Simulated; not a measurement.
**InAgTe2: density, localisation and related maps**

```yaml
crystal:
  lattice:
    - [6.51443, 0.00000, 0.00000]
    - [0.00000, 6.51443, 0.00000]
    - [0.00000, 0.00000, 12.85141]
  atoms:
    - { symbol: Ag, position: [0.00000, 0.00000, 0.00000] }
    - { symbol: Ag, position: [0.50000, 0.50000, 0.50000] }
    - { symbol: Te, position: [0.24695, 0.25000, 0.12500] }
    - { symbol: Te, position: [0.74695, 0.75000, 0.62500] }
    - { symbol: Ag, position: [0.00000, 0.50000, 0.25000] }
    - { symbol: Ag, position: [0.50000, 0.00000, 0.75000] }
    - { symbol: Te, position: [0.25000, 0.74695, 0.37500] }
    - { symbol: Te, position: [0.75000, 0.24695, 0.87500] }
    - { symbol: In, position: [0.00000, 0.00000, 0.50000] }
    - { symbol: In, position: [0.50000, 0.50000, 0.00000] }
    - { symbol: Te, position: [0.25305, 0.25000, 0.62500] }
    - { symbol: Te, position: [0.75305, 0.75000, 0.12500] }
    - { symbol: In, position: [0.50000, 0.00000, 0.25000] }
    - { symbol: In, position: [0.00000, 0.50000, 0.75000] }
    - { symbol: Te, position: [0.75000, 0.25305, 0.37500] }
    - { symbol: Te, position: [0.25000, 0.75305, 0.87500] }
```

Space group I-42d; started from the I-III-VI2 ordering on zincblende lattice prototype, which need not be the ambient phase.

These are results of an electronic-structure code, DFT, r2SCAN, plane waves, PAW, not measurements.

In a PAW calculation such maps are meaningful between the atoms, not at the nuclei.

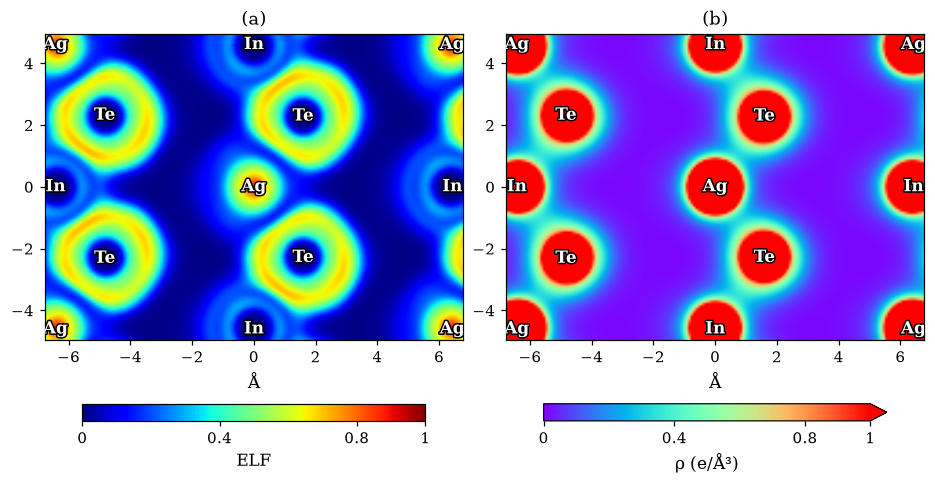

Figure 1. (a) electron localisation function; (b) valence electron density on the (11̄0) plane of the conventional cell.

Question: Read the bonding off the picture.

Answer:
- Atoms in the plane: Ag, Te and In.
- Ag–Te (2.80 Å): ρ at the midpoint is about 0.34 e/Å³; the ELF is about 0.40 at the midpoint and 0.15 at its lowest between the atoms.
- In–Te (2.82 Å): the density is about 0.37 e/Å³ at the midpoint; the ELF peaks at about 0.70 in the valence shell of Te, 1.3 Å from its nucleus, and is about 0.65 at the midpoint.
- Between the atoms the lowest density in this plane is 0.008 e/Å³.
- The features right at Ag lie inside the PAW spheres, where the map follows smoothed inner orbitals and isn't to be read closely.

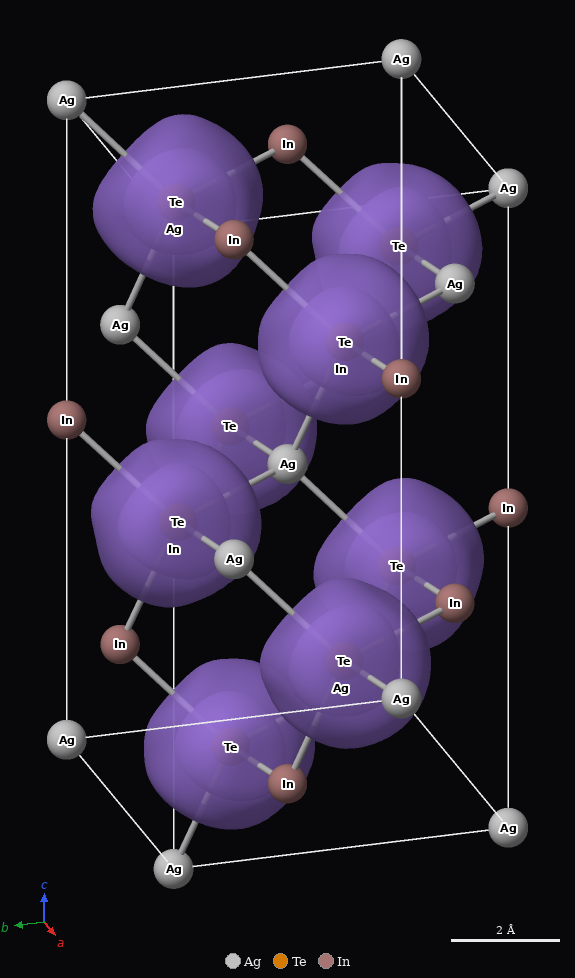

Figure 2. Isosurface of the electron localisation function at 0.55 (purple), seen at an oblique angle. Core shells and regions of very low density are left out. Sticks mark near contacts.

Question: What do the ELF domains correspond to?

Answer: The ELF exceeds this value in eight regions on Te in which the atom's valence shell and bonds are merged, counted in one cell of 16 atoms. Regions shared between cells count once.

Question: Does the calculation give a band gap?

Answer: It is gapped, with a Kohn–Sham gap of 0.55 eV on the k-point mesh, an upper bound to the gap of this method.

The r2SCAN single point behind this (8 atoms in its input) needed 39 s of wall time on 4 threads of Arm Neoverse V2, with a peak memory of 1.7 GiB. The command was `dft run input.yaml --threads 4 --pin off --max-ram 7372MiB --backend cpu --events-out ev --progress --plain --runs-dir out`. The host was shared with other jobs. The program was a development build.
